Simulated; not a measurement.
## Two runs on Ru

System: Ru (Pm-3m, 1 atom in the cell).
Method of run 1: DFT, PBE, norm-conserving pseudopotentials, the program's default files, scalar-relativistic, no spin polarisation.

Its volume is 0.40 times that of the source entry. Text and figures count atoms from 1; the logs count them from 0 in places.

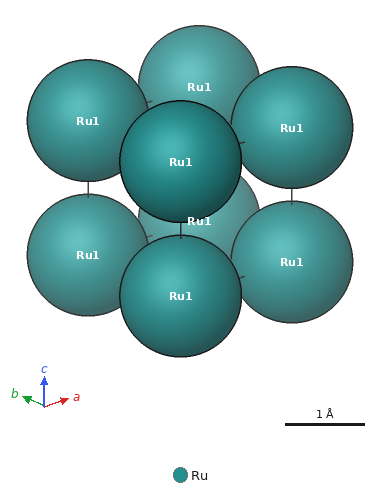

Fig. 1: The input geometry (spheres-only view of the cell of the calculation, seen at an oblique angle; atoms are numbered from 1 in the order of the input).

The input, run 1:
```yaml
crystal:
  lattice:
    - [1.850944602, 0.0, 0.0]
    - [0.0, 1.850944602, 0.0]
    - [0.0, 0.0, 1.850944602]
  atoms:
    - { symbol: Ru, position: [0.0, 0.0, 0.0] }
kpoints:
  mp_grid: { grid: [15, 15, 15] }
scf:
  occupations: { method: fermi_dirac, width: 0.1 }
hamiltonian:
  xc: pbe
  pseudopotentials: { kind: nc }
output:
  forces: true
  stress: true
  eigenvalues: true
```

Launched with:
```bash
dft run input.yaml --threads 1 --pin off --max-ram 2048MiB --backend cpu --events-out ev --progress --plain --runs-dir out
```

Hardware: 1 thread of Intel Xeon (Granite Rapids), 64 GiB of memory available, shared host.

Output, shortened to warnings, some set-up lines, iterations and results (run 1):
```
Basis set: ecut = 1142.878222 eV, 587 PW (Γ), exchange–correlation on 48×48×48 points (8 copies of the dense FFT grid, shifted against one another)
Symmetry: 48 space group operations
k-points: 120 of 3375
Initial density: superposition of atomic densities (chi_scale 0.1, normalization cell)
[...]
SCF iter   1: F=—  HF=-2728.866331 eV  |F-HF|=—  |Δ(HF+E_count)|=         —  Δρ=5.73e-2  dr2=1.04e-1  ethr=3.10e-3  ⟨swp⟩=7.6  Hψ=11813  notcnv=0
SCF iter   2: F=—  HF=-2728.825263 eV  |F-HF|=—  |Δ(HF+E_count)|=   4.11e-2  Δρ=1.44e-2  dr2=3.54e-3  ethr=6.51e-4  ⟨swp⟩=2.7  Hψ=3282  notcnv=0  defer=13
SCF iter   3: F=—  HF=-2728.824341 eV  |F-HF|=—  |Δ(HF+E_count)|=   9.22e-4  Δρ=4.58e-3  dr2=2.50e-4  ethr=2.21e-5  ⟨swp⟩=2.5  Hψ=2119  notcnv=0  defer=13
SCF iter   4: F=—  HF=-2728.824332 eV  |F-HF|=—  |Δ(HF+E_count)|=   8.59e-6  Δρ=3.07e-4  dr2=1.20e-6  ethr=1.56e-6  ⟨swp⟩=2.2  Hψ=2301  notcnv=0  defer=13
SCF iter   5: F=—  HF=-2728.824332 eV  |F-HF|=—  |Δ(HF+E_count)|=   2.02e-7  Δρ=2.10e-5  dr2=1.34e-8  ethr=6.25e-10  ⟨swp⟩=11.8  Hψ=10216  notcnv=0
SCF iter   6: F=-2728.824332 eV  HF=-2728.824332 eV  |F-HF|=2.09e-11  |Δ(HF+E_count)|=   6.27e-9  Δρ=1.57e-6  dr2=3.64e-11  ethr=8.35e-11  ⟨swp⟩=3.5  Hψ=6015  notcnv=0
SCF 1 converged in 6 iterations: F = -2728.824332 eV  dr2 = 3.64e-11
SCF converged after 6 iterations
Free energy (F): -2728.824332 eV
Harris-Foulkes:  -2728.824332 eV  (|F-HF|=2.09e-11)
Internal energy: -2728.812330 eV  (E = F + TS)
E sigma→0 (E₀):  -2728.818331 eV
Entropy (-TS):   -0.012002 eV (-12.002 meV/atom)
Fermi energy:    56.626462 eV
--- Per-component energies (eV) ---
  E_band       = 389.703113
  E_kinetic    = 999.806751
  E_local      = -954.173841  (includes V_loc(G=0)·N_el)
  E_nonlocal   = 322.809462
  E_hartree    = 218.940847
  E_xc         = -490.839266
  E_vxc        = -416.620810  (∫ρ·V_xc dr)
  E_ewald      = -2825.356283
  E_smearing   = -0.012002  (= −TS)
  E_closure    = -0.000000  (closes the sum)
  Σ components = -2728.824332   (vs F -2728.824332, Δ=0.00e0)
--- Forces (eV/Å), atoms counted from 1 ---
  atom   1  Ru     0.00000000    -0.00000000     0.00000000
  max |Σ_I F_I| component: 1.64e-31 eV/Å
--- Stress (GPa, compression-positive) ---
     1597.883609       0.000000       0.000000
        0.000000    1597.883609       0.000000
        0.000000       0.000000    1597.883609
  P = ⅓ Tr σ = 1597.8836 GPa (15978.836 kbar)
```

For run 2 the input was changed thus:
```diff
-  pseudopotentials: { kind: nc }
+  pseudopotentials: { kind: all_electron, datasets: crystal }
```

Predict how the results change.

The total energies belong to different models, so their difference says nothing on which is more stable or more accurate. The pressure goes from 1597.88 to 1588.88 GPa. The SCF takes 7 iterations against 6. The plane waves at Γ go from 587 to 251. The two runs start from different initial densities, which also moves the count.

Output, shortened to warnings, some set-up lines, iterations and results (run 2):
```
Basis set: ecut = 660 eV, 251 PW (Γ), exchange–correlation on 32×32×32 points (8 copies of the dense FFT grid, shifted against one another)
Symmetry: 48 space group operations
k-points: 120 of 3375
Initial density: superposition of atomic densities (neutral atoms: chi_scale 0, normalization atom)
[...]
SCF iter   1: F=—  HF=-123273.440489 eV  |F-HF|=—  |Δ(HF+E_count)|=         —  Δρ=6.32e-2  dr2=1.29e-1  ethr=1.10e-3  ⟨swp⟩=3.5  Hψ=8872  notcnv=0
SCF iter   2: F=—  HF=-123273.497088 eV  |F-HF|=—  |Δ(HF+E_count)|=   5.66e-2  Δρ=2.12e-2  dr2=1.08e-2  ethr=6.84e-5  ⟨swp⟩=2.0  Hψ=5340  notcnv=0  defer=1
SCF iter   3: F=—  HF=-123273.515111 eV  |F-HF|=—  |Δ(HF+E_count)|=   1.80e-2  Δρ=3.43e-3  dr2=4.13e-4  ethr=6.75e-5  ⟨swp⟩=2.0  Hψ=2450  notcnv=0  defer=1
SCF iter   4: F=—  HF=-123273.514397 eV  |F-HF|=—  |Δ(HF+E_count)|=   7.13e-4  Δρ=2.40e-3  dr2=2.14e-4  ethr=2.58e-6  ⟨swp⟩=3.0  Hψ=4335  notcnv=0
SCF iter   5: F=—  HF=-123273.514661 eV  |F-HF|=—  |Δ(HF+E_count)|=   2.64e-4  Δρ=2.89e-4  dr2=4.20e-7  ethr=1.34e-6  ⟨swp⟩=3.0  Hψ=3617  notcnv=0
SCF iter   6: F=—  HF=-123273.514518 eV  |F-HF|=—  |Δ(HF+E_count)|=   1.43e-4  Δρ=6.95e-5  dr2=4.70e-8  ethr=2.62e-9  ⟨swp⟩=3.0  Hψ=3419  notcnv=0
SCF iter   7: F=-123273.514518 eV  HF=-123273.514518 eV  |F-HF|=3.93e-10  |Δ(HF+E_count)|=   5.13e-8  Δρ=1.28e-5  dr2=3.12e-9  ethr=2.94e-10  ⟨swp⟩=2.0  Hψ=2429  notcnv=0
SCF 1 converged in 7 iterations: F = -123273.514519 eV  dr2 = 3.12e-9
  Residual-converged pass: ⟨swp⟩=3.0  Hψ=3172  notcnv=0  max |occ|·‖R‖ = 3.7e-6 eV (tolerance 3.7e-6 eV)  dr2=3.00e-9  dr2_onsite=3.45e-9  max |Δocc| = 4.0e-10
SCF converged after 7 iterations
Free energy (F): -123273.514519 eV
Harris-Foulkes:  -123273.514519 eV  (|F-HF|=3.93e-10)
Internal energy: -123273.502542 eV  (E = F + TS)
E sigma→0 (E₀):  -123273.508531 eV
Entropy (-TS):   -0.011976 eV (-11.976 meV/atom)
Past the cutoff: the bands carry plane waves up to 1.75 times it, of which those up to 1.5 times it add -0.000220 eV an atom, each by itself; the spheres take 0.000152 eV an atom off the energy for waves past 1.75 times it
By the cutoff:   a pressure is off by up to 0.009 GPa (1.2 times the spheres' own share and the shells' term, over an atom's volume, and 0.004 GPa: a bound that held against runs at twice the plane waves)
Past the cutoffs: a stress includes 0.0016 GPa for waves and charges beyond them, in addition to the slope of what the spheres take
In the spheres:  the bands' charges fall short by 2.0e-8 e at most (sound up to 1e-3)
Fermi energy:    61.077159 eV
--- Per-component energies (eV) ---
  E_band       = 460.722216
  E_kinetic    = 885.227523
  E_local      = -378.521507  (includes V_loc(G=0)·N_el)
  E_nonlocal   = -74.512219
  E_hartree    = 250.271259
  E_xc         = -291.637801
  E_vxc        = -380.619879  (∫ρ·V_xc dr)
  E_paw        = -123825.746609  (= ΣΔE_a)
  E_vpaw       = -3078.165778  (= ΣTr[D̂ρ^β])
  E_ewald      = -2825.356283
  E_smearing   = -0.011976  (= −TS)
  E_closure    = 2986.773094  (closes the sum)
  Σ components = -123273.514519   (vs F -123273.514519, Δ=0.00e0)
  The terms above E_closure are by the made datasets' own strengths, without shells solved beside the bands.
--- Forces (eV/Å), atoms counted from 1 ---
  atom   1  Ru     0.00000000    -0.00000000     0.00000000
  max |Σ_I F_I| component: 6.57e-32 eV/Å
--- Stress (GPa, compression-positive) ---
     1588.879180       0.000000       0.000000
        0.000000    1588.879180       0.000000
        0.000000       0.000000    1588.879180
  P = ⅓ Tr σ = 1588.8792 GPa (15888.792 kbar)
```

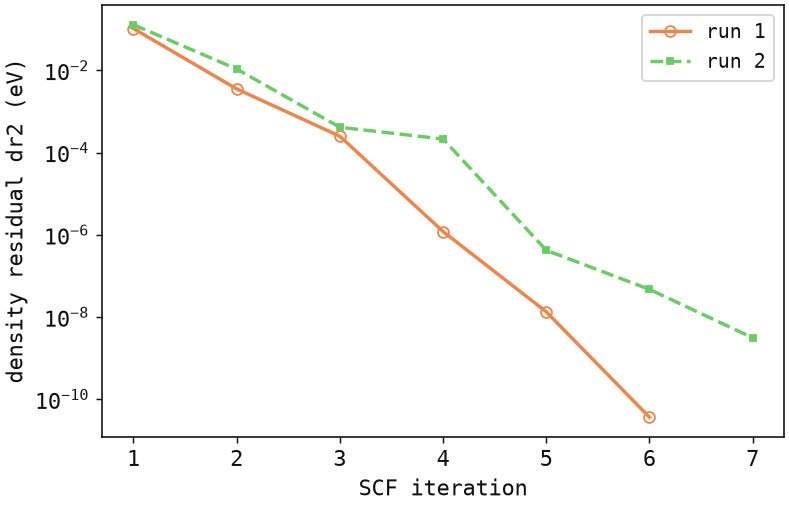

Fig. 2: Convergence of the two runs: density residual dr2 against the SCF iteration. Run 1 takes 6 iterations in all, and run 2 takes 7.

The two runs side by side:

```tsv
quantity	run 1	run 2
outcome	converged	converged
free energy per atom (eV)	−2728.8243	−123273.5145
energy per atom, smearing taken to zero (eV)	−2728.8183	−123273.5085
pressure (GPa)	1597.88	1588.88
largest force (eV/Å)	0.000	0.000
SCF iterations	6	7
irreducible k-points	120	120
plane waves at Γ	587	251
wall time (shared host)	1.1 s	4 s
```

For run 1: The cell is under a pressure of 1598 GPa at this level, so it is not at its volume of zero pressure. For run 2: The cell is under a pressure of 1589 GPa at this level, so it is not at its volume of zero pressure.
